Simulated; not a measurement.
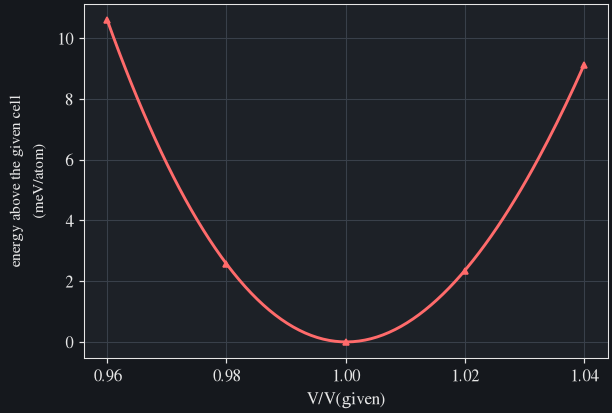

The plot gives the computed energy above the given cell against V/V(given) for La₃InN, space group Pm-3m (No. 221) (cell built by us, not taken from a database).

Starting cell:
```yaml
crystal:
  lattice:
    - [4.99910, 0.00000, 0.00000]
    - [0.00000, 4.99910, 0.00000]
    - [0.00000, 0.00000, 4.99910]
  atoms:
    - { symbol: La, position: [0.00000, 0.50000, 0.50000] }
    - { symbol: La, position: [0.50000, 0.00000, 0.50000] }
    - { symbol: La, position: [0.50000, 0.50000, 0.00000] }
    - { symbol: In, position: [0.00000, 0.00000, 0.00000] }
    - { symbol: N, position: [0.50000, 0.50000, 0.50000] }
```

Method: plane-wave density functional theory, PAW datasets, Gaussian smearing 0.05 eV: equation of state, the given zero-pressure cell scaled in volume with shape and atoms relaxed (as far as symmetry leaves them free). Level: PBEsol with D3(BJ), no spin polarisation. The state reached is without moments.

```json
{"setting": "exact exchange fraction", "value": "0"}
{"setting": "fraction rule", "value": "fixed"}
{"setting": "exchange screening", "value": "0 1/Å"}
{"setting": "wave cutoff", "value": "420 eV"}
{"setting": "k mesh", "value": "6×6×6"}
```

V(given) is 24.99 Å³/atom.

From this curve and the settings, what does the calculation give for the pressure at the same points?

The pressure falls from 3.48 GPa at V/V(given) 0.96 to −2.81 GPa at 1.04, and changes sign near 1.00.

```json
{"V/V(given)": "0.96", "pressure (GPa)": "3.48"}
{"V/V(given)": "0.98", "pressure (GPa)": "1.67"}
{"V/V(given)": "1.00", "pressure (GPa)": "0.02"}
{"V/V(given)": "1.02", "pressure (GPa)": "-1.47"}
{"V/V(given)": "1.04", "pressure (GPa)": "-2.81"}
```

Limits of the calculation: no spin-orbit coupling, which matters for these elements.

Cost: 5 of the runs behind this (inputs of 5 atoms) needed 1.1 to 1.6 s of wall time each (median 1.1 s), on 8 threads of Arm Neoverse V1. Launch command: `dft run input.yaml --threads 8 --pin off --max-ram 12288MiB --backend cpu --events-out ev --progress --plain --runs-dir out`. The hosts were shared, so the times are rough. The program was a development build.
